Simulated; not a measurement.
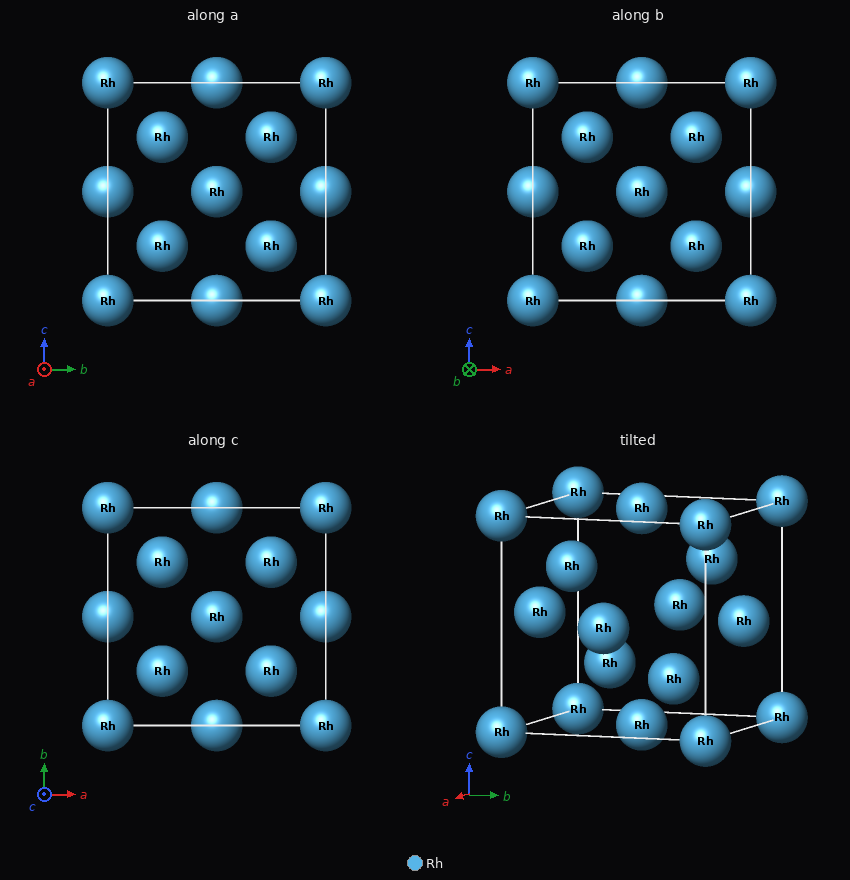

Structure drawing (spheres-only), viewed along the a axis, along the b axis, along the c axis and slightly off an axis. The lines enclose the conventional unit cell; boundary atoms appear with their images.

Lattice parameters: a = 5.563 Å, b = 5.563 Å, c = 5.563 Å, α = 90.00°, β = 90.00°, γ = 90.00°.

> Set out the cell and atoms as a table of Wyckoff sites.

Space group Fd-3m:1 (No. 227).
```tsv
atom	site	x	y	z
Rh	8a	0.2500	0.7500	0.7500
```

The initial geometry was a structure type filled with this element by a generator (whether the element takes this form wasn't checked). Earlier steps of the study may have refined or changed the cell and positions. It went into a calculation with the program.

Cost: the run behind this (2 atoms in its input) took 2.9 s of wall time on 2 threads of Arm Neoverse V1. The host was shared with other jobs. The program was a development build.
